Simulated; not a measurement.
## Band-structure calculation, with input and output: Na2Se

The run: band-structure calculation of Na2Se (Fm-3m, 3 atoms in the cell). Method and program: DFT, r2SCAN, plane waves, PAW, no spin polarisation.

The structure was built on a prototype by a generator. The geometry comes from this level: r2SCAN (a point of a series of strains). It belongs to a series of runs on one base structure; here: hydrostatic strain -0.7%.

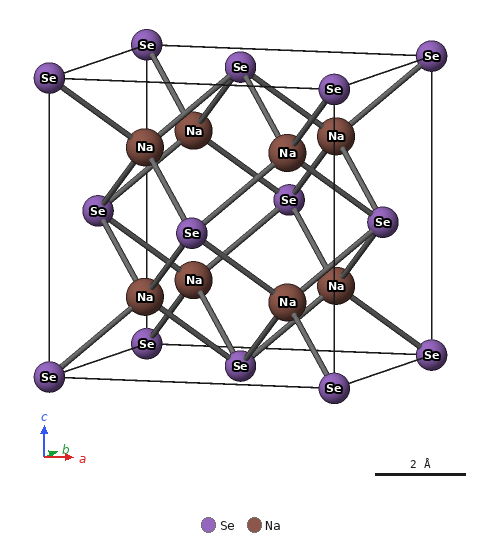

The structure (ball-and-stick view of the cell 4 times as large as that of the calculation, set on its symmetry axes, seen slightly off an axis). Near neighbours in the crystal (not all of them lie inside the picture): Se has 8 Na at 2.92 Å; Na has 4 Se at 2.92 Å.

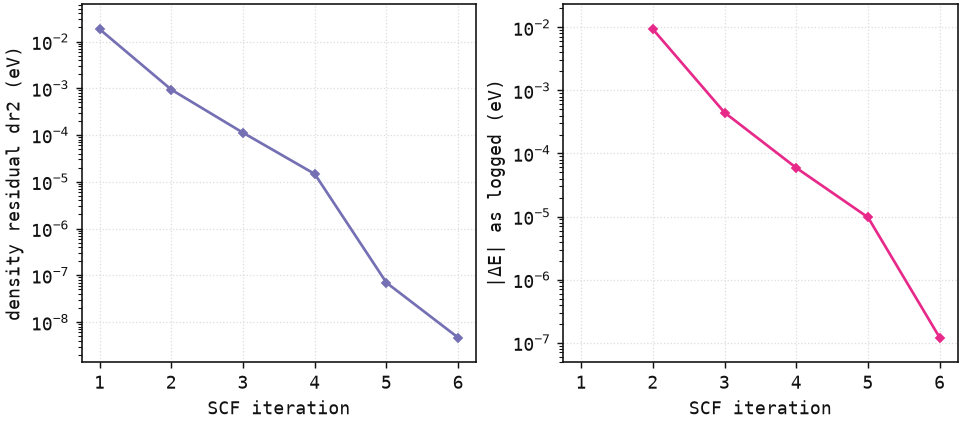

Convergence of the self-consistent field: density residual dr2 and size of the energy change against the SCF iteration. The residual falls at every step.

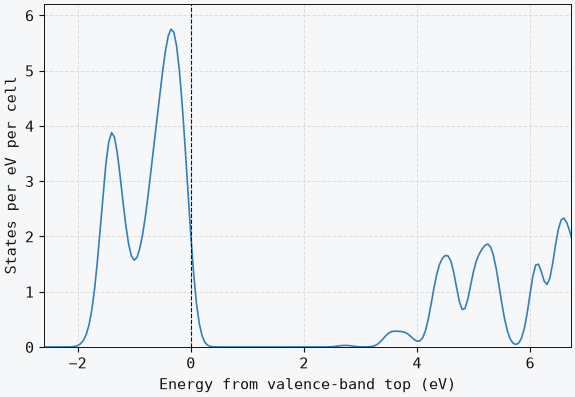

Density of states (the curve is built from the levels of the k mesh with Gaussians 0.3 eV wide, which also blur the band edges), with energies from the valence-band top. There is a gap of 2.73 eV on the k-point mesh. Small ripples come from the finite k-point mesh.

These pictures come from the run below.

Input file
```yaml
crystal:
  lattice:
    - [0.0, 3.3669354936, 3.3669354936]
    - [3.3669354936, 0.0, 3.3669354936]
    - [3.3669354936, 3.3669354936, 0.0]
  atoms:
    - { symbol: Se, position: [0.0, 0.0, 0.0] }
    - { symbol: Na, position: [0.25, 0.25, 0.25] }
    - { symbol: Na, position: [0.75, 0.75, 0.75] }
kpoints:
  mp_grid: { grid: [6, 6, 6] }
  band_path:
    path:
      - [0.0, 0.0, 0.0]
      - [0.5, 0.0, 0.5]
      - [0.625, 0.25, 0.625]
      - [0.375, 0.375, 0.75]
      - [0.5, 0.5, 0.5]
      - [0.5, 0.25, 0.75]
    npoints: 1
hamiltonian:
  xc: r2scan
scf:
  occupations: { method: fixed }
  n_extra_bands: 4
output:
  forces: true
  stress: true
  eigenvalues: true
```

Run as:
```bash
dft run input.yaml --threads 4 --pin off --max-ram 3686MiB --backend cpu --events-out ev --progress --plain --runs-dir out
```

What the program printed
```
scf.n_extra_bands = 4 over 17 filled bands (N_el = 34.0): the run solves 21 bands
Engine: dft, aarch64-unknown-linux-gnu
Pseudopotentials: kind: paw
Pseudopotential: Se, paw, valence charge 16, recommended cutoff 500 eV (meta_gga), Se.paw
Pseudopotential: Na, paw, valence charge 9, recommended cutoff 500 eV (meta_gga), Na.paw
Functional definition: r2SCAN
  parameter k0 = 0.174
  parameter k1 = 0.065
  parameter a1 = 4.9479
  exchange = r2scan_x(k0 = k0, k1 = k1, a1 = a1)
  correlation = r2scan_c
Crystal: 3 atoms, lattice volume = 76.337 Å³
Basis set: ecut = 500 eV, 1917 PW (Γ), exchange–correlation on 144×144×144 points (64 copies of the dense FFT grid, shifted against one another)
Bands: 21, of which v1, the nominal top of the filled ones, is band 17 counted from 1 (16 counted from 0)
Symmetry: 48 space group operations
Space group: Fm-3m (ITA 225), of the structure as read, at distance tolerance 4.2e-5 Å
k-points: 16 of 216
Non-local potential: Se, projectors of the file, l = 0: 2, l = 1: 2, l = 2: 3, l = 3: 1
Non-local potential: Na, projectors of the file, l = 0: 3, l = 1: 2, l = 2: 1
PAW form: soft (Blöchl's): semilocal exchange-correlation on the pseudo side does not see the compensation charge
PAW frozen core: Se, regenerated for the run's functional (the file was generated under x = pbe(κ = 0.804, μ = 0.2195149727645171), c = pbe(β = 0.06672455060314922))
PAW frozen core: Na, regenerated for the run's functional (the file was generated under x = pbe(κ = 0.804, μ = 0.2195149727645171), c = pbe(β = 0.06672455060314922))
PAW one-centre angular grid: Se, 590 points (default); XC on 160 Gauss nodes
PAW one-centre angular grid: Na, 302 points (default); XC on 339 of its mesh's 2595 points in the sphere
Initial density: superposition of atomic densities (neutral atoms: chi_scale 0, normalization atom), corrected by the library's trained network
Initial wavefunctions: pseudopotential atomic-orbital guess
Functional: x = r2scan, c = r2scan; τ floored in thin density (d = 2e-4 eV/Å³)
SCF iter   1: F=—  HF=-8459.139874 eV  |F-HF|=—  |Δ(HF+E_count)|=         —  Δρ=6.76e-3  dr2=1.84e-2  dr2_τ=5.23e-3  ethr=1.77e-3  ⟨swp⟩=4.7  Hψ=1329  notcnv=0  defer=29
preconditioner: auto → none  [insulator: Δε(μ)=2.771 eV  Ē_g=10.132 eV  n_scr=14 (ndim 8)  ℏωp=12.0 eV  f_vac=0.177  ε∞_Penn≈2.4]
SCF iter   2: F=—  HF=-8459.149251 eV  |F-HF|=—  |Δ(HF+E_count)|=   9.38e-3  Δρ=1.54e-3  dr2=9.36e-4  dr2_τ=4.26e-4  ethr=5.41e-5  ⟨swp⟩=2.9  Hψ=797  notcnv=0  defer=30
SCF iter   3: F=—  HF=-8459.149697 eV  |F-HF|=—  |Δ(HF+E_count)|=   4.46e-4  Δρ=4.76e-4  dr2=1.12e-4  dr2_τ=1.97e-5  ethr=2.75e-6  ⟨swp⟩=2.0  Hψ=642  notcnv=0  defer=30
SCF iter   4: F=—  HF=-8459.149756 eV  |F-HF|=—  |Δ(HF+E_count)|=   5.92e-5  Δρ=1.87e-4  dr2=1.47e-5  dr2_τ=2.03e-6  ethr=3.30e-7  ⟨swp⟩=3.0  Hψ=588  notcnv=0  defer=29
SCF iter   5: F=—  HF=-8459.149766 eV  |F-HF|=—  |Δ(HF+E_count)|=   9.71e-6  Δρ=1.64e-5  dr2=6.94e-8  dr2_τ=2.24e-8  ethr=4.31e-8  ⟨swp⟩=2.0  Hψ=608  notcnv=0
SCF iter   6: F=-8459.149766 eV  HF=-8459.149766 eV  |F-HF|=1.08e-8  |Δ(HF+E_count)|=   1.20e-7  Δρ=4.30e-6  dr2=4.64e-9  dr2_τ=2.24e-9  ethr=2.04e-10  ⟨swp⟩=4.0  Hψ=1558  notcnv=0
SCF 1 converged in 6 iterations: F = -8459.149766 eV  dr2 = 4.64e-9
  greatest PAW one-centre occupation: 1.000 electrons in one spin orbital (limit 2), on the Na atom at site 2 (counted from 0), in its partial waves of l = 0
NSCF: frozen V_eff on 6 k-points
SCF converged after 6 iterations
Free energy (F): -8459.149766 eV
Harris-Foulkes:  -8459.149766 eV  (|F-HF|=1.08e-8)
Internal energy: -8459.149766 eV  (E = F + TS)
E sigma→0 (E₀):  -8459.149766 eV
Fermi energy:    2.608614 eV
--- Per-component energies (eV) ---
  E_band       = -884.661572
  E_kinetic    = 362.575181
  E_local      = -5399.570780  (includes V_loc(G=0)·N_el)
  E_nonlocal   = -363.875024
  E_hartree    = 2308.736972
  E_xc         = -173.291922
  E_vxc        = -218.071030  (∫ρ·V_xc dr)
  E_paw        = -2460.193912  (= ΣΔE_a)
  E_vpaw       = 101.779835  (= ΣTr[D̂ρ^β])
  E_aug_tail   = -0.000214  (compensation charges beyond the density's cutoff)
  E_vtau       = 15.028432  (kinetic-family band-sum trace: ∫τ·v_τ [+ j·A + Jᵃ·Aᵃ] dr)
  E_ewald      = -2731.712760
  E_core_change = -1.817305  (= ΣΔE_core)
  E_smearing   = -0.000000  (= −TS)
  E_closure    = 0.000000  (closes the sum)
  Σ components = -8459.149766   (vs F -8459.149766, Δ=0.00e0)
--- Forces (eV/Å), atoms counted from 1 ---
  atom   1  Se    -0.00000000     0.00000000     0.00000000
  atom   2  Na    -0.00000000    -0.00000000    -0.00000000
  atom   3  Na    -0.00000000     0.00000000    -0.00000000
  max |Σ_I F_I| component: 1.85e-17 eV/Å
--- Stress (GPa, compression-positive) ---
        0.597617       0.000000      -0.000000
        0.000000       0.597617      -0.000000
       -0.000000      -0.000000       0.597617
  P = ⅓ Tr σ = 0.5976 GPa (5.976 kbar)
--- Band table (eV; the first three rows and the last of 16) ---
  k-point 0: bands = ["-50.1790", "-50.1718", "-43.1789", "-43.1789", "-43.1789", "-43.1758", "-43.1758", "-20.6139", "-20.6139", "-20.6139", "-20.5753", "-20.5753", "-20.5753", "-8.3635", "2.6086", "2.6086", "2.6086", "5.3391", "10.4222", "10.4222", "10.4222"]
  k-point 1: bands = ["-50.1785", "-50.1723", "-43.1789", "-43.1789", "-43.1789", "-43.1758", "-43.1758", "-20.6124", "-20.6115", "-20.6115", "-20.5793", "-20.5781", "-20.5781", "-8.3095", "1.9858", "2.5673", "2.5673", "6.1343", "10.1322", "10.5275", "10.5275"]
  k-point 2: bands = ["-50.1772", "-50.1736", "-43.1789", "-43.1789", "-43.1789", "-43.1758", "-43.1758", "-20.6078", "-20.6048", "-20.6048", "-20.5888", "-20.5854", "-20.5854", "-8.1979", "1.1669", "2.4889", "2.4889", "7.2054", "9.7013", "10.0407", "10.0407"]
  k-point 15: bands = ["-50.1760", "-50.1748", "-43.1789", "-43.1789", "-43.1789", "-43.1758", "-43.1757", "-20.6320", "-20.6247", "-20.6094", "-20.5830", "-20.5686", "-20.5662", "-8.0683", "1.2545", "1.7671", "1.9772", "7.2016", "9.4800", "10.5487", "11.0415"]
```

File bands.tsv
```
# k_distance	band_0	band_1	band_2	band_3	band_4	band_5	band_6	band_7	band_8	band_9	band_10	band_11	band_12	band_13	band_14	band_15	band_16	band_17	band_18	band_19	band_20
# fermi_ev = 2.608614
# lock_threshold_ev = 1e-6
# [0, 0, 0] at k_distance = 0.000000
# [0.5, 0, 0.5] at k_distance = 0.933072
# [0.625, 0.25, 0.625] at k_distance = 1.262963
# [0.375, 0.375, 0.75] at k_distance = 1.834350
# [0.5, 0.5, 0.5] at k_distance = 2.405737
# [0.5, 0.25, 0.75] at k_distance = 3.065519
# levels_relative_to = fermi_ev
# free_energy_ev = -8459.149766
# largest_residual_norms_ev = 8.181e-4 7.864e-4 3.073e-4 2.583e-4 3.235e-4 3.475e-4 2.935e-4 6.925e-4 6.309e-4 7.251e-4 7.899e-4 7.629e-4 7.745e-4 1.443e-3 7.512e-4 1.209e-3 1.620e-3 1.474e-3 8.228e-4 9.653e-4 1.437e-3
0.000000	-52.787641	-52.780429	-45.787511	-45.787511	-45.787511	-45.784367	-45.784367	-23.222514	-23.222514	-23.222514	-23.183918	-23.183918	-23.183918	-10.972065	0.000000	0.000000	0.000000	2.730535	7.813634	7.813634	7.813634
0.933072	-52.785175	-52.782802	-45.787477	-45.787477	-45.787465	-45.784373	-45.784353	-23.242809	-23.231144	-23.231144	-23.178346	-23.178346	-23.173621	-10.677688	-1.574431	-0.532427	-0.532427	3.875826	6.132843	9.324742	10.165759
1.262963	-52.784473	-52.783487	-45.787482	-45.787471	-45.787469	-45.784369	-45.784357	-23.239822	-23.225506	-23.224178	-23.185892	-23.184791	-23.175007	-10.683098	-1.326684	-1.026296	-0.409919	4.616748	6.719574	8.504574	8.803115
1.834350	-52.784473	-52.783487	-45.787482	-45.787471	-45.787469	-45.784369	-45.784357	-23.239822	-23.225506	-23.224178	-23.185892	-23.184791	-23.175007	-10.683098	-1.326684	-1.026296	-0.409919	4.616748	6.719574	8.504574	8.803115
2.405737	-52.784001	-52.783982	-45.787494	-45.787494	-45.787460	-45.784364	-45.784364	-23.210634	-23.205552	-23.204810	-23.204810	-23.203009	-23.203009	-10.748702	-1.762505	-0.157015	-0.157015	4.959019	6.901679	7.171169	7.171169
3.065519	-52.783975	-52.783975	-45.787477	-45.787471	-45.787471	-45.784368	-45.784358	-23.239464	-23.234484	-23.204810	-23.204810	-23.176294	-23.175666	-10.676681	-1.111955	-1.111955	-0.662257	4.956527	7.318796	7.627519	7.627519
```

Results in brief

| quantity | value |
| --- | --- |
| outcome | converged |
| space group (tolerance 0.01 Å) | Fm-3m (225) |
| electrons treated | 34 |
| free energy | −8459.1498 eV |
| Fermi energy | 2.609 eV |
| gap on the k-point mesh | 2.73 eV |
| pressure | 0.60 GPa |
| largest force (length of the vector) | under 0.001 eV/Å |
| hardware | 4 threads of an Arm (aarch64) CPU, shared host |
| wall time | 3.4 s (CPU time 9.6 s) |
| peak memory | 0.52 GiB |
